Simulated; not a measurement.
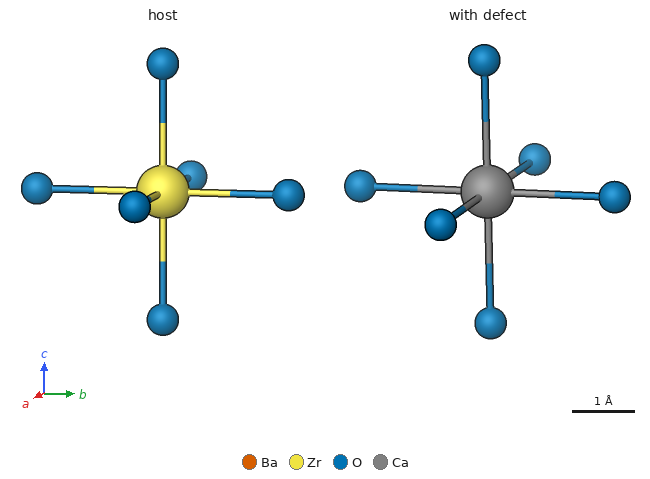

Left: perfect BaZrO3. Right: the same region with one point defect, after relaxing the atoms in a supercell of 40 sites. A ball-and-stick model of the atoms within 3.3 Å of one point, seen slightly off an axis.

Theory: DFT, PBEsol, PAW, plane waves. Set-up: plane-wave cutoff 420 eV; k-point mesh 1 × 1 × 1; mesh shifted by (0.25, 0.25, 0.25); collinear spin. Fermi-Dirac smearing of 0.01 eV. The axes drawn are those of the host's conventional cell.

### Which defect is it?

A zirconium atom is replaced by calcium.

The charge state of the cell is 0.

### What does the relaxation do around it?

In the host the Zr atom has 6 O at 2.09 Å; the Ca atom ends with 6 O at 2.21 to 2.23 Å. Of the host's atoms, an oxygen atom moves furthest from its site, by 0.42 Å. The cell's net moment is 2.00 μB.

Limits of the set-up: the periodic images lie only 8.4 Å apart, so the values are limited by the cell's size.

The PBEsol relaxation behind this (40 atoms in its input) took 17 s of wall time on one NVIDIA GB200 GPU, with 8 threads of Arm Neoverse V2. The machine was shared, so the time is rough. The program was a development build.
